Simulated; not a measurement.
System: B, space group Pmmn, 2 atoms in the cell.

```cif
data_structure
_symmetry_space_group_name_H-M 'Pmmn:1'
_symmetry_Int_Tables_number 59
_cell_length_a 1.6246
_cell_length_b 2.8661
_cell_length_c 3.9144
_cell_angle_alpha 90.000
_cell_angle_beta 90.000
_cell_angle_gamma 90.000
_cell_volume 18.23
loop_
_atom_site_label
_atom_site_type_symbol
_atom_site_symmetry_multiplicity
_atom_site_Wyckoff_symbol
_atom_site_fract_x
_atom_site_fract_y
_atom_site_fract_z
_atom_site_occupancy
B1 B 2 b 0.00000 0.50000 0.60926 1
```

Computed with an electronic-structure code: PBE, built-in PAW, no spin polarisation, no spin-orbit coupling, 16×9×7 k mesh, 420 eV cutoff, Fermi-Dirac smearing of 0.05 eV.

What will the band structure look like? The path is Γ–X–S–Y–Γ–Z–U–R–T–Z|Y–T|U–X|S–R.

A metal: 2 bands cross the Fermi level along this path. Bands cross the Fermi level on Γ–X, S–Y, Γ–Z, Z–U, R–T and T–Z, and not on X–S, Y–Γ, U–R, Y–T, U–X and S–R. At Z the nearest levels lie 5.21 eV below and 1.41 eV above the Fermi level.

The k mesh is thin for a metal, so its Fermi level is uncertain. The cell was built by a generator and needn't be a form met in nature. In reduced coordinates of the cell that was run, X is (0.5, 0, 0), S is (0.5, 0.5, 0), Y is (0, 0.5, 0), Z is (0, 0, 0.5), U is (0.5, 0, 0.5), R is (0.5, 0.5, 0.5) and T is (0, 0.5, 0.5).

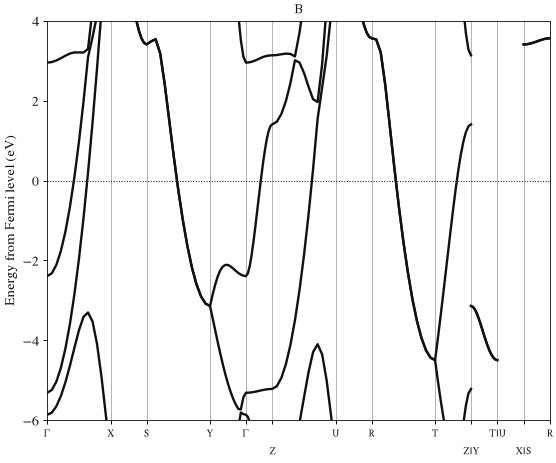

Band structure. Energies are counted from the Fermi level.

The PBE band structure behind this (2 atoms in its input) took 1.7 s (wall time) on 2 threads of Arm Neoverse V1, with a peak memory of 0.28 GiB. Launch command: `dft run input.yaml --threads 2 --pin off --max-ram 5632MiB --backend cpu --events-out ev --progress --plain --runs-dir out`. The host was shared, so the time is rough. The program was a development build.
